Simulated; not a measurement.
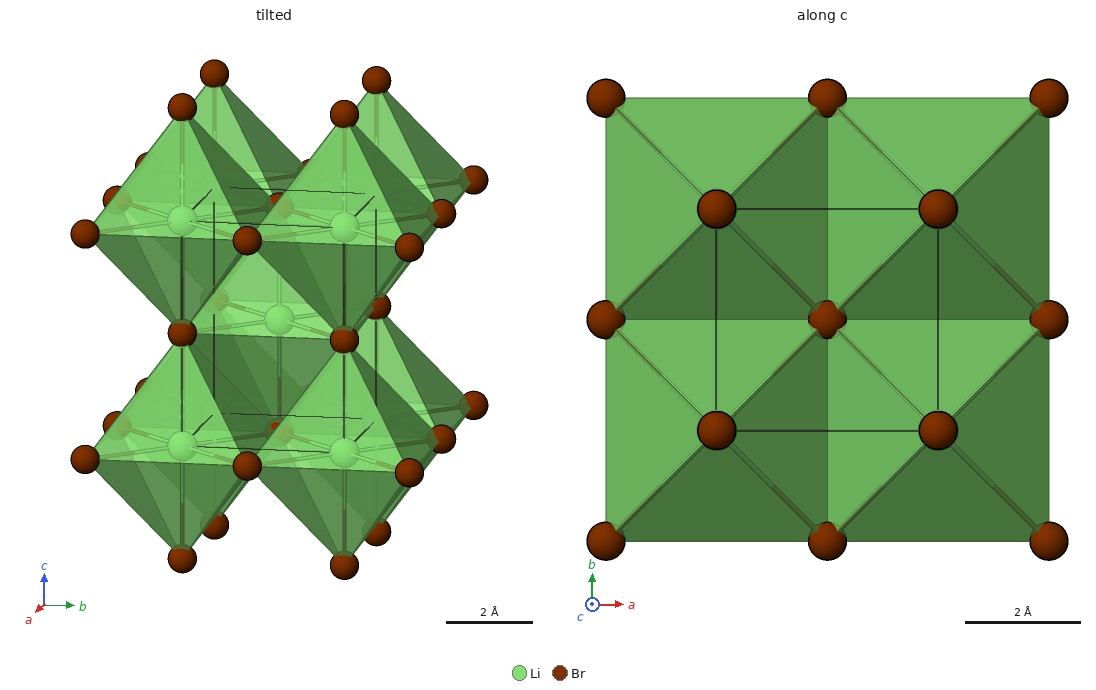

We look at a polyhedral model of the crystal slightly off an axis and along the c axis. Atoms at the boundary of the conventional unit cell (the box) are drawn once for each face, edge or corner they touch. Some atoms of the next cells are drawn as well.

LiBr, space group I4/mmm (No. 139), a = 3.874 Å, b = 3.874 Å, c = 5.403 Å, α = 90.00°, β = 90.00°, γ = 90.00°. It goes back to a structure type filled with these elements by a generator (whether the compound takes this form wasn't checked). The cell was then strained or its atoms displaced on purpose. The program was used for an electronic-structure calculation on it.

This one geometry was computed with an electronic-structure code (DFT, plane waves, PAW) at three levels of theory: r2SCAN, PBE and HSE06. It was relaxed with r2SCAN and then strained.

Q: How does the band gap change with the level of theory?

A: PBE: a gap of 5.04 eV, indirect, though the smallest direct gap is only 1 meV larger; r2SCAN: a gap of 5.93 eV, direct; HSE06: a gap of 6.27 eV, direct.

Q: Collect the results in a table.

A:
| level | cutoff (eV) | k-mesh of the run's cell | gap (eV) | pressure (GPa) |
| --- | --- | --- | --- | --- |
| r2SCAN | 500 | 8×8×8 | 5.93 | 0.4 |
| PBE | 420 | 8×8×8 | 5.04 | 0.9 |
| HSE06 | 420 | 6×6×6 | 6.27 | 0.3 |

Gaps are taken on the k-mesh, the band path or extra points of each run.

Wall times with 2 atoms in the input: PBE single point, 0.75 s; r2SCAN single point, 1.6 s; HSE06 single point, 19 s. They ran on 4 threads (processor not recorded). The times give a sense of scale, and aren't a controlled comparison. The program was a development build.
